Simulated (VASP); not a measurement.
System: BN.

Input

```
ALGO     = Normal         # electronic algorithm
EDIFF    = 1E-6           # SCF threshold, eV
ENCUT    = 520            # plane-wave cutoff, eV
GGA      = PE             # functional
ISIF     = 2              # what is computed and relaxed
ISMEAR   = -1             # smearing method
LASPH    = True           # aspherical terms in the spheres
LCHARG   = True           # write CHGCAR
LELF     = True           # ELF
LREAL    = False          # projectors in reciprocal space
LVHAR    = True         
LWAVE    = False          # write WAVECAR
NBANDS   = 11             # bands
NELM     = 100            # most SCF steps
PREC     = Accurate       # precision mode
SIGMA    = 0.02           # smearing width, eV
```

Launched as:

```sh
cat potpaw_PBE.64/B/POTCAR potpaw_PBE.64/N/POTCAR > POTCAR
mpirun -np 1 vasp_std > vasp.out
```

Below, planes, directions and counts refer to the conventional cell (a = 3.49 Å, b = 3.49 Å, c = 3.49 Å, α = 90.00°, β = 90.00°, γ = 90.00°).

Space group Fm-3m; a generated structure, not necessarily the stable one; computed pressure about 4 GPa in this cell.

All numbers below come from Kohn-Sham DFT of a periodic cell, PBE, VASP PAW PBE potentials, recommended in VASP 6.6.1.

> Predict the valence pseudo-density and electron localisation function between the atoms.

B–N (1.75 Å): the density is about 0.91 e/Å³ at the midpoint; the ELF peaks at about 0.85 between the atoms.

> Does the calculation make it a metal, or give it a gap?

It is gapped, with a Kohn–Sham gap of 1.2 eV at the computed k-points, an upper bound to the gap of this method.

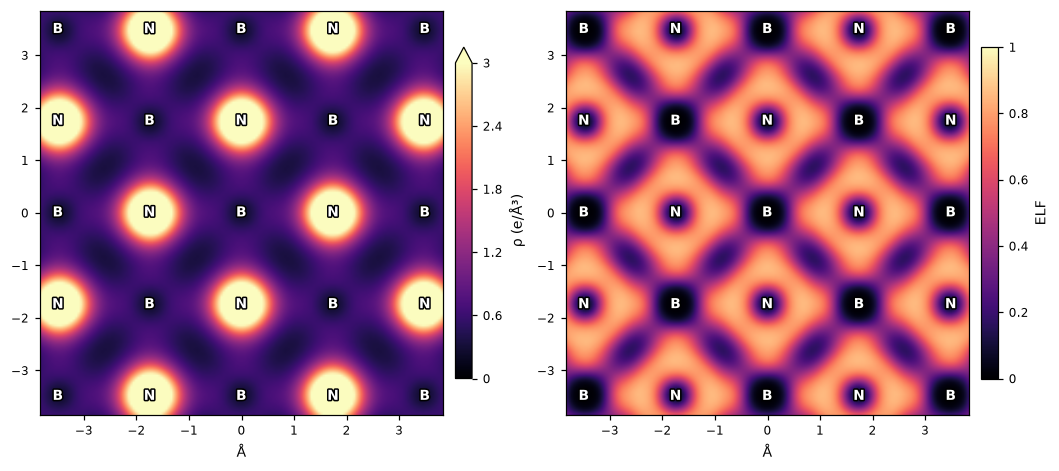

Computed valence pseudo-density and electron localisation function on the (010) plane of the conventional cell, in this order. 

Timing: the PBE single point behind this (2 atoms in its input) took 9.7 s (wall time) on one MPI rank of Intel Xeon Platinum 8488C (Sapphire Rapids). The host was shared with other jobs.
